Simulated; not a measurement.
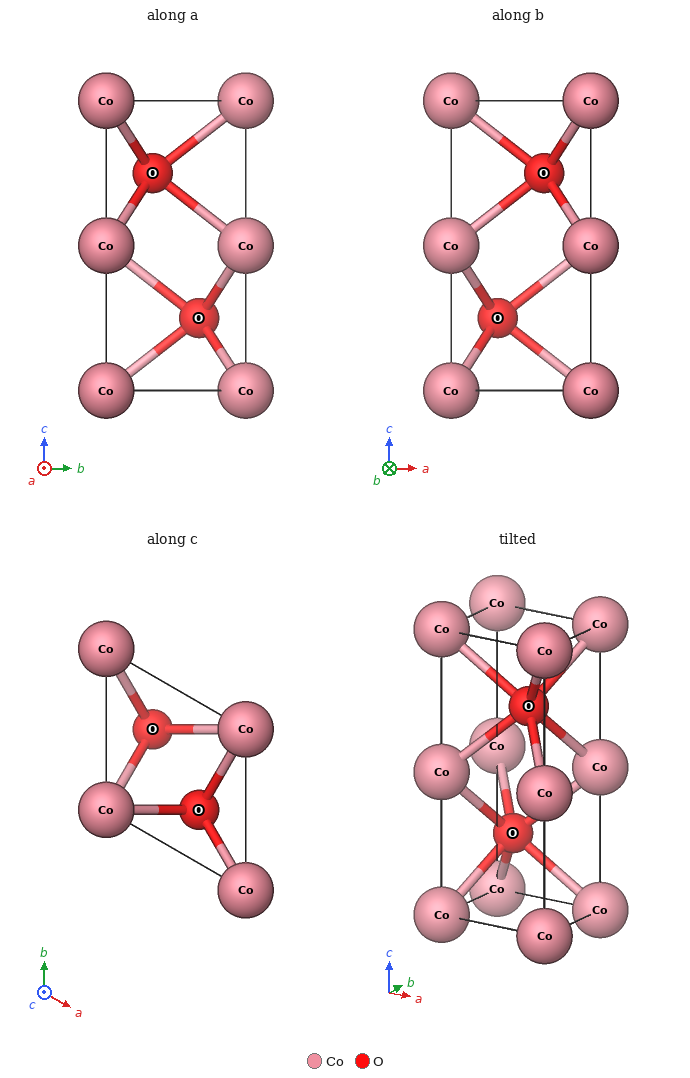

Structure drawing (ball-and-stick), viewed along the a axis, along the b axis, along the c axis and slightly off an axis. The lines enclose the conventional unit cell; boundary atoms appear with their images.

Lattice parameters: a = 2.6468 Å, b = 2.6468 Å, c = 4.7671 Å, α = 90.000°, β = 90.000°, γ = 120.000°.

Q: Put the structure into a CIF with its space group and independent sites.

A:
```cif
data_structure
_symmetry_space_group_name_H-M 'P 63/m m c'
_symmetry_Int_Tables_number 194
_cell_length_a 2.6468
_cell_length_b 2.6468
_cell_length_c 4.7671
_cell_angle_alpha 90.000
_cell_angle_beta 90.000
_cell_angle_gamma 120.000
_cell_volume 28.92
loop_
_atom_site_label
_atom_site_type_symbol
_atom_site_symmetry_multiplicity
_atom_site_Wyckoff_symbol
_atom_site_fract_x
_atom_site_fract_y
_atom_site_fract_z
_atom_site_occupancy
Co1 Co 2 a 0.0000 0.0000 0.0000 1
O1 O 2 c 0.3333 0.6667 0.2500 1
```

Provenance: a structure type filled with these elements by a generator (whether the compound takes this form wasn't checked). Earlier steps of the study, as a rule a relaxation of our own, may have changed the cell and positions, so they can lie some per cent off the listed ones. The program was used for an electronic-structure calculation on it.

At this level of theory the run's own cell isn't at rest (compressed, at 55 GPa), so its distances can differ from those at equilibrium, the more so the softer the solid.

Timing: the PBEsol single point behind this (4 atoms in its input) needed 36 s of wall time on one thread of Arm Neoverse V1, with a peak memory of 0.52 GiB. Command: `dft run input.yaml --threads 1 --pin off --max-ram 2560MiB --backend cpu --events-out ev --progress --plain --runs-dir out`. The host was shared with other jobs. The program was a development build.
